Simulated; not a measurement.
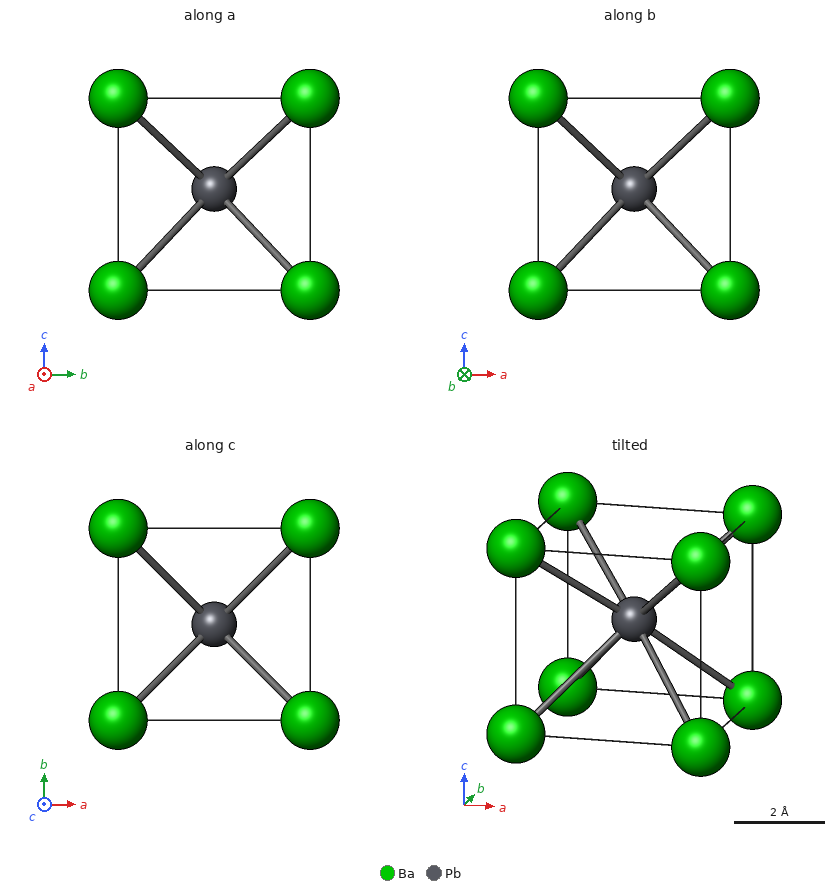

Ball-and-stick drawing of the structure, looking along the a axis, along the b axis, along the c axis and slightly off an axis. The edges of the conventional unit cell are marked.

Lattice parameters: a = 4.2962 Å, b = 4.2962 Å, c = 4.2962 Å, α = 90.000°, β = 90.000°, γ = 90.000°.

Express the structure as a CIF in P1 with every atom of the cell, with free fractional coordinates to two decimals.

```cif
data_structure
_symmetry_space_group_name_H-M 'P 1'
_symmetry_Int_Tables_number 1
_cell_length_a 4.2962
_cell_length_b 4.2962
_cell_length_c 4.2962
_cell_angle_alpha 90.000
_cell_angle_beta 90.000
_cell_angle_gamma 90.000
_cell_volume 79.29
loop_
_atom_site_label
_atom_site_type_symbol
_atom_site_fract_x
_atom_site_fract_y
_atom_site_fract_z
_atom_site_occupancy
Ba1 Ba 0.00 0.00 0.00 1
Pb1 Pb 0.50 0.50 0.53 1
```

It goes back to a structure type filled with these elements by a generator (whether the compound takes this form wasn't checked). The cell was then strained or its atoms displaced on purpose. It was run through an electronic-structure code as a DFT input.

Timing: the r2SCAN single point behind this (2 atoms in its input) took 13 s (wall time) on 2 threads of Arm Neoverse V2, with a peak memory of 0.58 GiB. Command: `dft run input.yaml --threads 2 --pin off --max-ram 2662MiB --backend cpu --events-out ev --progress --plain --runs-dir out`. The host was shared, and the program was a development build.
